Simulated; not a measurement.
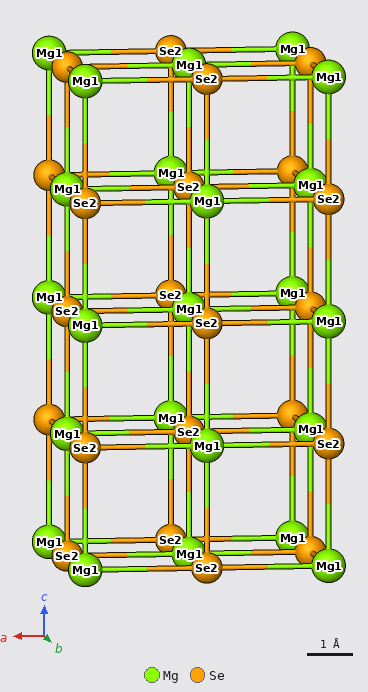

The starting point is a crystal of MgSe (built on the rocksalt type) at its r2SCAN-relaxed geometry. Style: ball-and-stick. Shown: the conventional cell (4 times the calculation's cell), repeated 1 × 1 × 2 with one cell outlined, from a free direction. Lengths and directions refer to the drawn axes.

Theory: DFT, PBE, plane waves, PAW. Settings: plane-wave cutoff 420 eV; k-point mesh 8 × 8 × 8; occupations fermi dirac; smearing width 0.02 eV; no spin polarisation.

Change: The cell is strained by +4.0 % along a and none across it (volume +4.0 %). The atoms were relaxed with r2SCAN under that strain, and this is a single point on that geometry.

What is the effect?

The energy rises by 4.7 meV per atom. Pressure: 1.2 GPa before, −1.0 GPa after. The principal stresses (compression positive) are −2.7 GPa along a and −0.1 GPa across it. All forces vanish by symmetry. Among the bonded contacts that change: Mg–Se 2.736 → 2.736 to 2.846 Å. The space group (tolerance 0.01 Å) goes from Fm-3m (No. 225) to I4/mmm (No. 139).

The changed structure in the same view:

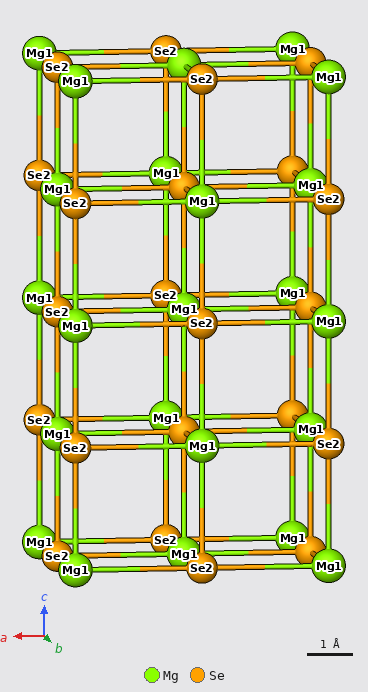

Run times: of two timed runs behind this (PBE single point; inputs of 2 atoms), the shorter needed 1.9 s of wall time and the longer 3 s, on 2 threads of Arm Neoverse N1. Launch command: `dft run input.yaml --threads 2 --pin off --max-ram 2211MiB --backend cpu --events-out ev --progress --plain --runs-dir out`. The hosts were shared, and the program was a development build.
